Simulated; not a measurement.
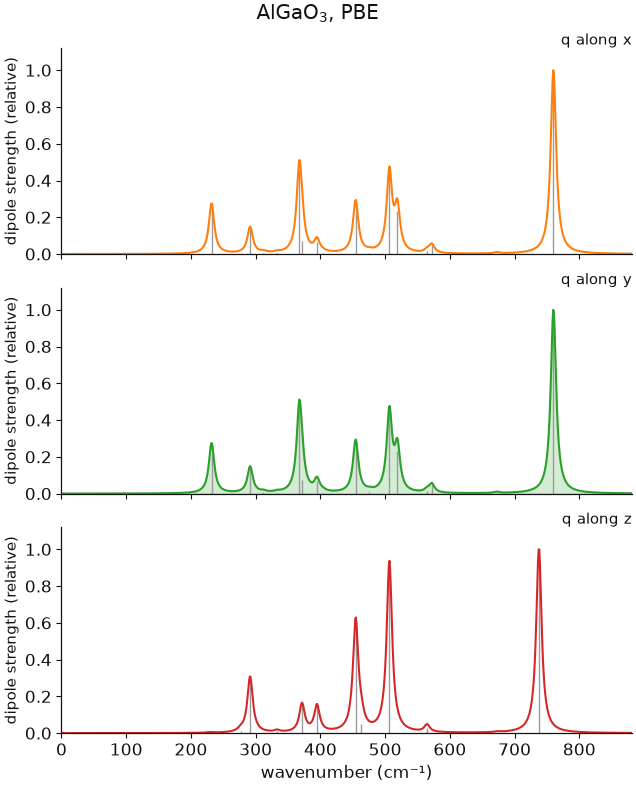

The figure shows the polar optical modes, transverse and longitudinal, for each direction of approach to the zone centre for AlGaO₃, space group R3c (No. 161) (cell built by us, not taken from a database). Lines are broadened by Lorentzians of 10 cm⁻¹ full width; each panel is scaled to its strongest line.

The given structure:
```yaml
crystal:
  lattice:
    - [2.46675, 1.42418, 4.44539]
    - [-2.46675, 1.42418, 4.44539]
    - [0.00000, -2.84835, 4.44539]
  atoms:
    - { symbol: Al, position: [0.35052, 0.35052, 0.35052] }
    - { symbol: Al, position: [0.85052, 0.85052, 0.85052] }
    - { symbol: Ga, position: [0.14115, 0.14115, 0.14115] }
    - { symbol: Ga, position: [0.64115, 0.64115, 0.64115] }
    - { symbol: O, position: [0.23345, 0.56649, 0.95838] }
    - { symbol: O, position: [0.56649, 0.95838, 0.23345] }
    - { symbol: O, position: [0.95838, 0.23345, 0.56649] }
    - { symbol: O, position: [0.73345, 0.45838, 0.06649] }
    - { symbol: O, position: [0.45838, 0.06649, 0.73345] }
    - { symbol: O, position: [0.06649, 0.73345, 0.45838] }
```

Computed with an electronic-structure code: optical phonons of an insulator on the approach to the zone centre along x, y and z with the field of polar modes, imaginary frequencies are negative; plane waves with PAW datasets. Level: PBE, no spin polarisation.

| setting | value |
| --- | --- |
| wave cutoff | 420 eV |
| k mesh | 6×6×6 |
| occupations | fixed |
| pressure | 0 GPa |

Question: Where do the polar lines stronger than 2 % of the strongest lie for each direction?

Answer: Along x the polar lines lie at 231.9, 291.4, 367.5, 371.6, 394.7, 454.5, 506.6, 518.9, 572.2, 760.0 cm⁻¹; along y the polar lines lie at 231.9, 291.4, 367.5, 371.6, 394.7, 454.5, 506.6, 518.9, 572.2, 760.0 cm⁻¹; along z the polar lines lie at 291.4, 371.6, 394.7, 454.5, 463.4, 506.6, 564.8, 737.6 cm⁻¹.

The PBE phonon run behind this took 11 min of wall time on one thread of Intel Xeon Platinum 8259CL (Skylake/Cascade Lake), with a peak memory of 1.9 GiB. The command was `dft run input.yaml --threads 1 --pin off --max-ram 2560MiB --backend cpu --events-out ev --progress --plain --runs-dir out`. The host was shared, so the time is rough. The program was a development build.
